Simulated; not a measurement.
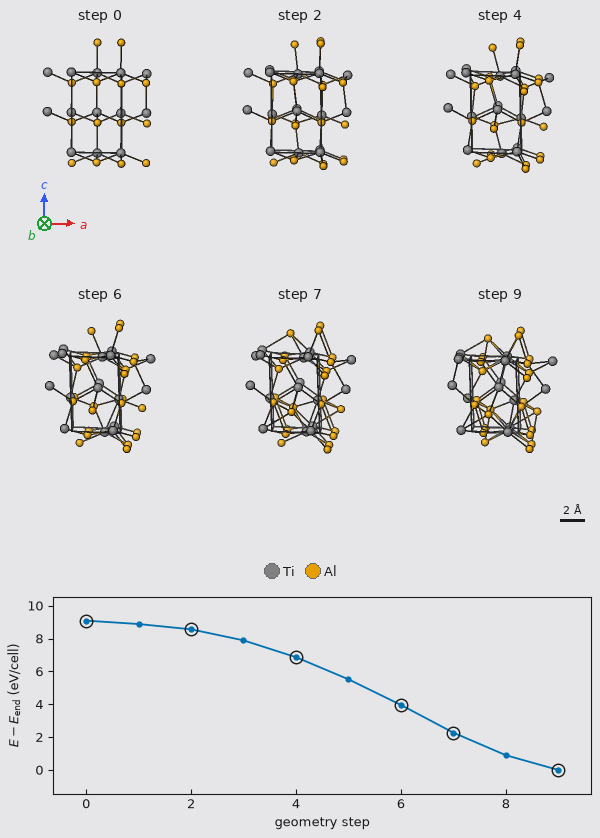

Frames of a relaxation of crystalline TiAl (built on the zinc blende_216 type) (coarse preliminary run), marked on the history of the run. A ball-and-stick model of the cell of the calculation, seen along the b axis.

All numbers below come from DFT PBE, scalar-relativistic, plane waves, PAW.

Input
```yaml
crystal:
  lattice:
    - [3.0311065929, 3.0494462268, 0.0396335487]
    - [3.0449644939, -2.9840370303, 5.9349881826]
    - [2.9842641176, -3.0818708489, -5.9535549037]
  atoms:
    - { symbol: Ti, position: [0.505041188, 8.57875e-05, 0.5040194813] }
    - { symbol: Ti, position: [-0.0110243551, 0.504864174, 0.4980884956] }
    - { symbol: Ti, position: [-0.0118300697, -0.0029309042, 0.0011799269] }
    - { symbol: Ti, position: [0.510985023, 0.4918447348, 0.9957227239] }
    - { symbol: Al, position: [0.4986801802, 0.1300756861, 0.8801324622] }
    - { symbol: Al, position: [-0.0026104256, 0.6210204217, 0.8671975943] }
    - { symbol: Al, position: [-0.0042152205, 0.1245025277, 0.3792876391] }
    - { symbol: Al, position: [0.5149736796, 0.6305375724, 0.3743716766] }
basis:
  ecutwfc: 420
kpoints:
  mp_grid: { grid: [6, 4, 4] }
hamiltonian:
  xc: pbe
scf:
  occupations: { method: gaussian, width: 0.1 }
output:
  forces: true
  stress: true
  eigenvalues: true
relax:
  adjacent_minimum: "off"
  f_tol: 0.015
  max_steps: 120
  cell: { stress_tol: 0.15 }
```

Launched with:
```bash
dft run input.yaml --threads 1 --pin off --max-ram 2560MiB --backend cpu --events-out ev --progress --plain --runs-dir out
```

Question: What happens along the run?

Answer: The run was cut off at its time limit before the relaxation converged, so the last structure is only a point on the way. The largest moves relative to the cell, 1.25 Å, are those of Ti3 and Al5. Al5 goes along [−3 0 1]. Largest moves by element: Al 1.25 Å, Ti 1.24 Å. Cell: a 4.300 → 4.055 Å (−5.7 %), b 7.308 → 6.220 Å (−14.9 %), c 7.338 → 6.376 Å (−13.1 %), α 108.5° → 100.5°, β 91.1° → 94.8°, γ 89.3° → 86.5°. Volume −28.0 %. Among the contacts that change: Ti4–Al5 4.919 → 2.498 Å, Ti3–Al8 4.880 → 2.579 Å, Ti3–Al6 5.006 → 2.895 Å, Ti3–Al8 (another image) 4.909 → 2.960 Å. New near contacts form: Ti1–Ti3 (4.17 → 2.90 Å), Ti2–Ti4 (4.16 → 2.67 Å), Ti3–Al6 (5.01 → 2.89 Å), Ti3–Al8 (4.88 → 2.58 Å). Bond angles that change, for instance: Ti3–Al5–Ti4 111.3° → 168.9°, Ti2–Al8–Ti4 108.3° → 58.8°, Ti3–Al6–Ti4 108.3° → 60.1°. The space group stays P1 (No. 1). The energy falls by 9.091 eV per cell of the calculation in 9 geometry steps. The largest force component goes from 0.76 to 1 eV/Å. Pressure: 0.18 GPa at the start and −1.59 GPa at the end. The run took 3.5 min on 1 thread of Intel(R) Xeon(R) 6975P-C (Granite Rapids) (shared host), peak memory 0.67 GiB. From step 0 to 2: Al5 moves most (0.33 Å), volume −2.2 %, energy −0.528 eV per cell of the calculation. From step 2 to 4: Ti and Al atoms move most (0.37 Å), volume −4.6 %, energy −1.697 eV per cell of the calculation. From step 4 to 6: Ti3 moves most (0.38 Å), volume −7.8 %, energy −2.904 eV per cell of the calculation. From step 6 to 7: Ti3 moves most (0.19 Å), volume −5.2 %, energy −1.689 eV per cell of the calculation. From step 7 to 9: Al6 moves most (0.32 Å), volume −11.8 %, energy −2.272 eV per cell of the calculation.

```tsv
step	E − E(0), meV/atom	largest force component, eV/Å	pressure, GPa	volume, Å³/atom
0	0.00	0.7574	0.18	27.321
1	-25.83	0.3128	0.20	27.028
2	-66.00	0.8662	-0.06	26.726
3	-150.00	1.4045	-0.80	26.229
4	-278.14	1.7723	-1.87	25.490
5	-446.13	2.0215	-3.07	24.501
6	-641.20	1.7127	-4.42	23.513
7	-852.35	1.3838	-5.16	22.295
8	-1023.94	0.9475	-4.15	20.959
9	-1136.37	1.0474	-1.59	19.674
```
